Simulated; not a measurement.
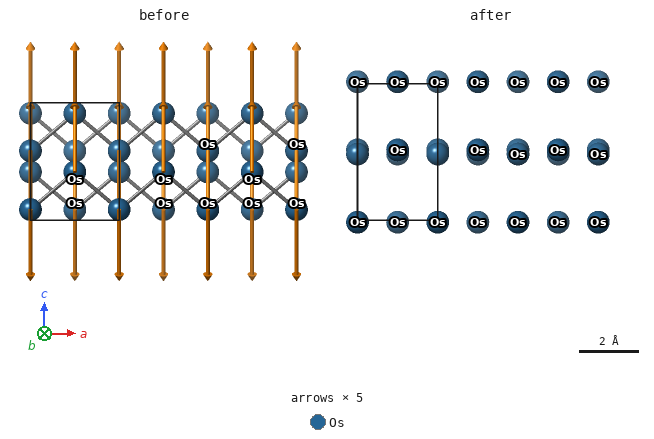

The structure of solid Os (built on the black phosphorus_64 type) (coarse preliminary run) before (left) and after (right) a relaxation, at one scale. The orange arrows give the displacements (the part carried along by the change of the cell is left out), 5 times their true length.

A ball-and-stick model of the conventional cell (2 times the calculation's cell), repeated 3 × 1 × 1 with one cell outlined, seen along the b axis. Lengths and directions refer to the drawn axes.

Case: black phosphorus type (Cmce, No. 64).

The calculation used DFT PBE, scalar-relativistic, plane waves, PAW.

The input:
```yaml
crystal:
  lattice:
    - [1.5211188047, -4.8253013443, 0.0]
    - [1.5211188047, 4.8253013443, 0.0]
    - [0.0, 0.0, 4.0256799787]
  atoms:
    - { symbol: Os, position: [0.098, 0.902, 0.91] }
    - { symbol: Os, position: [0.598, 0.402, 0.59] }
    - { symbol: Os, position: [0.902, 0.098, 0.09] }
    - { symbol: Os, position: [0.402, 0.598, 0.41] }
basis:
  ecutwfc: 420
kpoints:
  mp_grid: { grid: [6, 6, 4] }
hamiltonian:
  xc: pbe
scf:
  occupations: { method: gaussian, width: 0.1 }
  lower_state_search: "off"
output:
  forces: true
  stress: true
  eigenvalues: true
relax:
  adjacent_minimum: "off"
  f_tol: 0.04
  max_steps: 70
  cell: { stress_tol: 0.4 }
```

Summarise the run.

Answer. After 20 accepted moves (24 points after the start) the energy has fallen by 4816 meV per atom. The largest force component goes from 18 to 0.01 eV/Å. The pressure goes from 209.28 to 0.18 GPa. The line search rejected the trial steps at points 15, 16 of the run, counted from 0. At 2 points the geometry stayed and the basis and grid were re-selected for the new cell (energy shift of 5.2 meV per atom at most each time). The largest moves relative to the cell, 0.56 Å, are those of Os1, Os2, Os3 and Os4. Os1 goes roughly along [0 −1 3]. The volume changes by +4.2 %, with a 3.042 → 2.754 Å (−9.5 %), b 9.651 → 9.568 Å (−0.9 %), c 4.026 → 4.675 Å (+16.1 %). Some distances before and after: Os1–Os2 1.993 → 2.838 Å, Os1–Os3 3.383 → 2.753 Å, Os1–Os2 (another image) 3.132 → 2.590 Å, Os1–Os3 (another image) 2.026 → 2.409 Å. New near contacts form: Os1–Os2 (another periodic image) (3.13 → 2.59 Å), Os3–Os4 (another periodic image) (3.13 → 2.59 Å). Near contacts open: Os1–Os2 (1.99 → 2.84 Å), Os3–Os4 (1.99 → 2.84 Å). The space group stays Cmce (No. 64).

Limits of the set-up: the k-point mesh may be coarse for a cell with partly filled bands.

The PBE cell relaxation behind this (4 atoms in its input) took 91 s of wall time on one thread (processor not recorded). The program was a development build.
